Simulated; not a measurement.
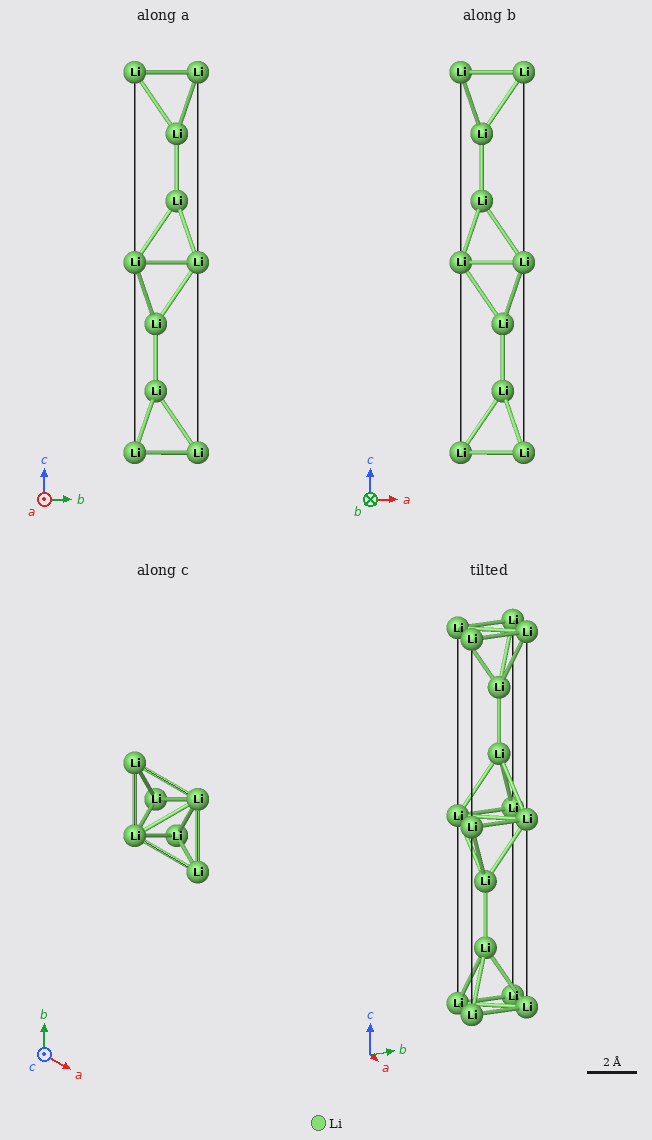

The image is a ball-and-stick drawing of a crystal, viewed along the a axis, along the b axis, along the c axis and slightly off an axis. The edges of the conventional unit cell are marked.

Lattice parameters: a = 2.9978 Å, b = 2.9978 Å, c = 15.6578 Å, α = 90.000°, β = 90.000°, γ = 120.000°.

### Reconstruct the structure as a CIF with its space group and independent sites, with free fractional coordinates to two decimals.

```cif
data_structure
_symmetry_space_group_name_H-M 'P 63/m m c'
_symmetry_Int_Tables_number 194
_cell_length_a 2.9978
_cell_length_b 2.9978
_cell_length_c 15.6578
_cell_angle_alpha 90.000
_cell_angle_beta 90.000
_cell_angle_gamma 120.000
_cell_volume 121.86
loop_
_atom_site_label
_atom_site_type_symbol
_atom_site_symmetry_multiplicity
_atom_site_Wyckoff_symbol
_atom_site_fract_x
_atom_site_fract_y
_atom_site_fract_z
_atom_site_occupancy
Li1 Li 2 a 0.00 0.00 0.50 1
Li2 Li 4 f 0.6667 0.3333 0.34 1
```

Provenance: a structure type filled with this element by a generator (whether the element takes this form wasn't checked). Relaxation method: unnamed code, DFT PBE, scalar-relativistic, plane waves, PAW.

Time and hardware: the PBE cell relaxation behind this (6 atoms in its input) took 18 s (wall time) on one thread of Intel Xeon 6975P-C (Granite Rapids), with a peak memory of 0.51 GiB. Command: `dft run input.yaml --threads 1 --pin off --max-ram 2048MiB --backend cpu --events-out ev --progress --plain --runs-dir out`. The host was shared with other jobs. The program was a development build.
